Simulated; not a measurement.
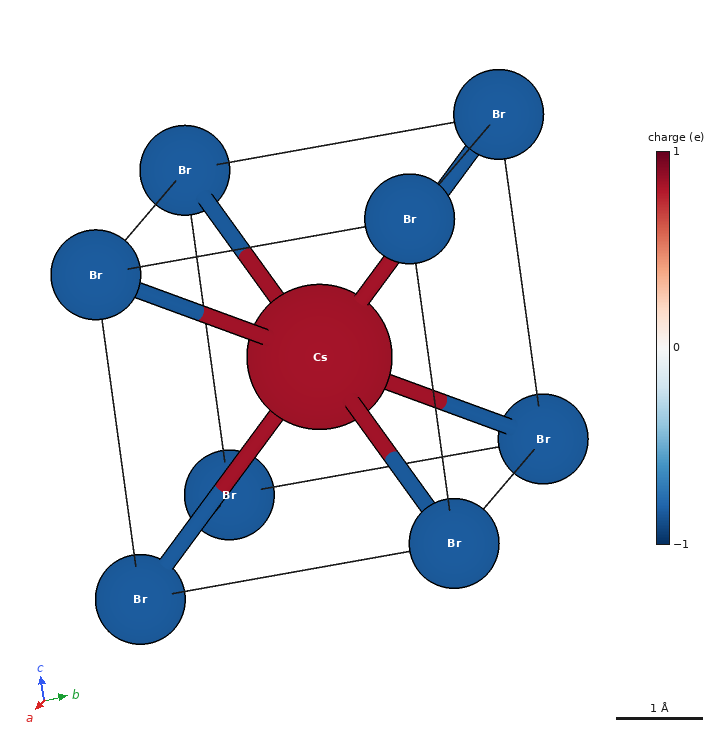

Shown here is a ball-and-stick view of the crystal, taken slightly off an axis. The cell (the run's own, in a reduced setting) is outlined; an atom on or near a face, edge or corner is repeated at each equivalent position. The atoms of this CsBr cell are coloured by their Bader charge.

The calculation used DFT PBE, scalar-relativistic, plane waves, PAW, with 420 eV cutoff, k-points about 0.25 Å⁻¹ apart, Gaussian smearing of 0.02 eV, no spin polarisation.

**Describe the charge distribution among the elements.**

Most positive: Cs; most negative: Br. Charges: about Cs +0.8 e; Br -0.8 e. The transfer is large, as in an ionic solid.

The initial geometry was a structure type filled with these elements by a generator (whether the compound takes this form wasn't checked). Earlier steps of the study may have refined or changed the cell and positions. It was run through an electronic-structure code as a DFT input.

Time and hardware: the PBE single point behind this (2 atoms in its input) took 18 s of wall time on one thread of Arm Neoverse V1, with a peak memory of 0.36 GiB. The host was shared, and the program was a development build.
